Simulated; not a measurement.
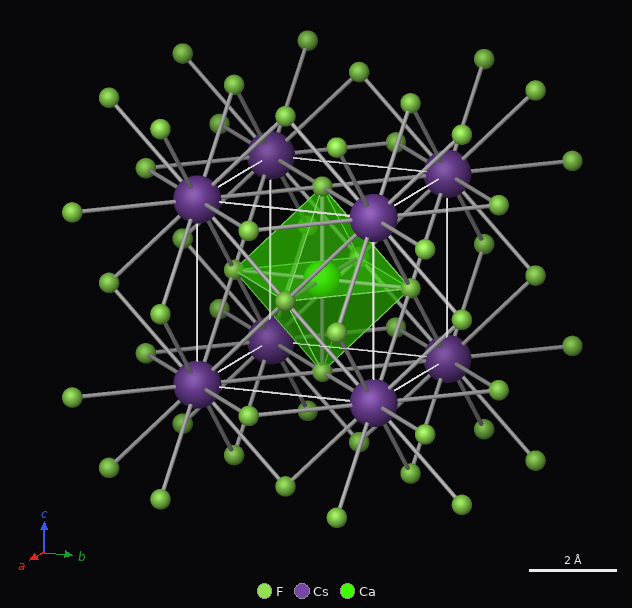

Drawn in the polyhedral manner and seen slightly off an axis. The wireframe shows the conventional unit cell. Some neighbours outside the box are added. Cell: a = 4.41 Å, b = 4.41 Å, c = 4.41 Å, α = 90.00°, β = 90.00°, γ = 90.00°.

The geometry is that of a generated cell, made by putting these elements into a known structure type (the compound may or may not exist in this form), without relaxation. It went into a calculation with the program.

**What is this?**

The solid is CsCaF$_{3}$. Its lattice is primitive cubic, its space group Pm-3m (No. 221). The structure is of the kind named cubic perovskite. Content of the cell: 1 Cs, 1 Ca, 3 F (Z = 1). The polyhedra are CaF6 octahedra; they share corners. Each F is bonded to four Cs and two Ca in a distorted octahedral arrangement (about 3.1 Å to Cs, 2.2 Å to Ca). Around each Cs lie twelve F in a cuboctahedral arrangement at about 3.1 Å. The Ca atoms are each bonded to six F in an octahedral arrangement at about 2.2 Å.

All computed values are from the program, DFT, PAW plane waves, HSE06. Settings: cutoff 420 eV, a 3×3×3 sampling of the Brillouin zone, Fermi-Dirac smearing of 0.1 eV, no spin polarisation.

**What does the calculation say: metal or gapped?**

An insulator at this level, with a gap of 9.70 eV on the k-mesh.

**What charge does Bader's analysis assign to each element?**

Cs +0.91 e; Ca +1.67 e; F -0.86 e.

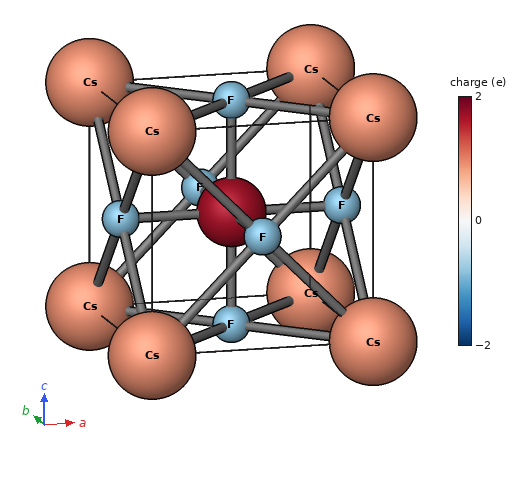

The atoms coloured by those charges. The run's cell of 5 atoms is drawn.

**Does this geometry sit at a stationary point of the energy?**

No. All forces vanish to within 0.01 eV/Å. The pressure is 5.7 GPa, so the cell would expand.

Time and hardware: the run behind this (5 atoms in its input) took 21 s of wall time on 2 threads (processor not recorded). The program was a development build.
